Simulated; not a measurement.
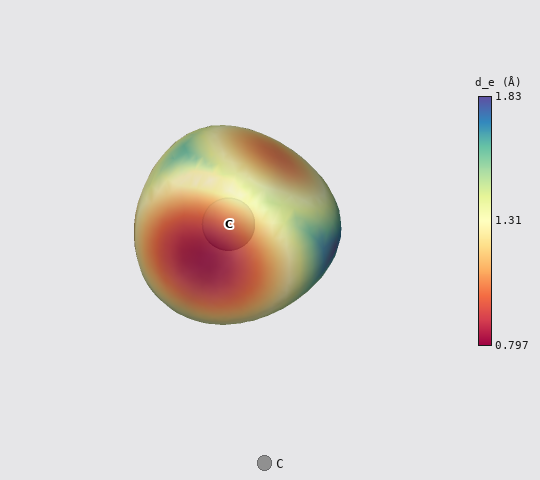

Hirshfeld surface computed for one C atom in SiC (Pmma, No. 51), coloured by d_e.

The surface is where the fragment's share of the procrystal density (the sum of the densities of spherically averaged neutral Hartree-Fock atoms) equals one half. d_i and d_e are the distances from the surface to the nearest nucleus inside and outside.

Origin of the cell: the input geometry of an electronic-structure calculation (not necessarily at equilibrium); the starting structure was generated, so it need not be a known form of this composition.

```
C Si
1.0
     2.57651    0.00000    0.00000
     0.00000    3.35747    0.00000
     0.00000    0.00000    4.94116
C Si
2 2
Direct
  0.75000 0.00000 0.91255
  0.25000 0.00000 0.08745
  0.25000 0.50000 0.29243
  0.75000 0.50000 0.70757
```

What is the shortest distance from the fragment to an atom outside it?

C–C, 1.55 Å.

How is the surface shared among contacts (nearest atom inside ··· nearest atom outside)?

C···C 56 %, C···Si 44 %. The surface faces 4 neighbours with more than 2 % of its area each: 2 C + 2 Si.

Give the size and shape of the surface.

It encloses about 4.3 Å³, has an area of about 13 Å² and a globularity of 0.97 (1 for a sphere).

Time and hardware: the PBE single point behind this (4 atoms in its input) took 0.41 s of wall time on 4 threads (processor not recorded). Launch command: `dft run input.yaml --threads 4 --pin off --max-ram 3686MiB --backend cpu --events-out ev --progress --plain --runs-dir out`. The program was a development build.
